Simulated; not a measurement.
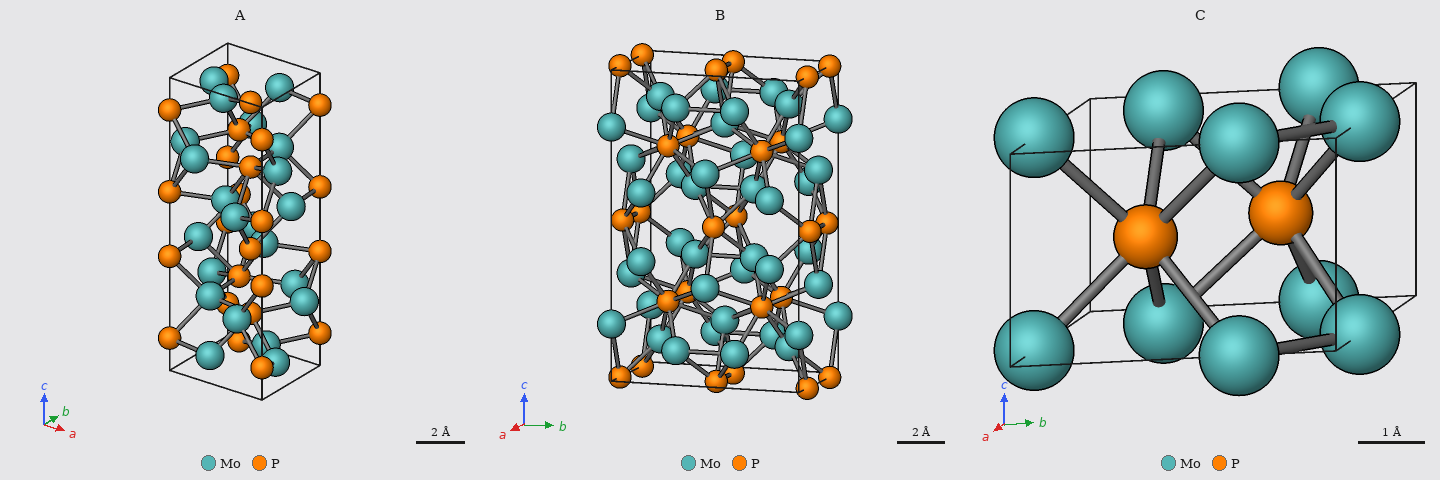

Three structures of Mo3P2, each relaxed to rest (conventional cells in solid outline, small ones repeated, each panel with its own scale). Method: DFT PBE, scalar-relativistic, plane waves, PAW, without spin polarisation.

> What are the structures shown?

A: 30 atoms a cell on a rhombohedral (trigonal R) lattice, R-3c; B: 40 atoms a cell on a face-centred orthorhombic lattice, Fmmm; C: 5 atoms a cell on a primitive hexagonal lattice, P-62m.

> Which of these is lowest in energy, and how far above it do the others lie?

C, then A (+47 meV/atom) and B (+89 meV/atom), energies at zero smearing.

> Collect the results in a table.

| panel | structure | E − E(lowest) (meV/atom) | volume (Å³/atom) | gap (eV) |
| --- | --- | --- | --- | --- |
| C | P-62m | 0 | 15.4 | metal |
| A | R-3c | 47 | 15.3 | metal |
| B | Fmmm | 89 | 14.6 | metal |

Some of these may be structure types tried for this composition rather than known phases, and the most stable form need not be among them. Gaps are taken on the k-mesh, the band path or extra points of each run.

Timing: 3 timed runs behind this (PBE cell relaxation; inputs of 5 to 10 atoms) needed 52 s to 10 min of wall time each, on one thread (processor not recorded). The program was a development build.
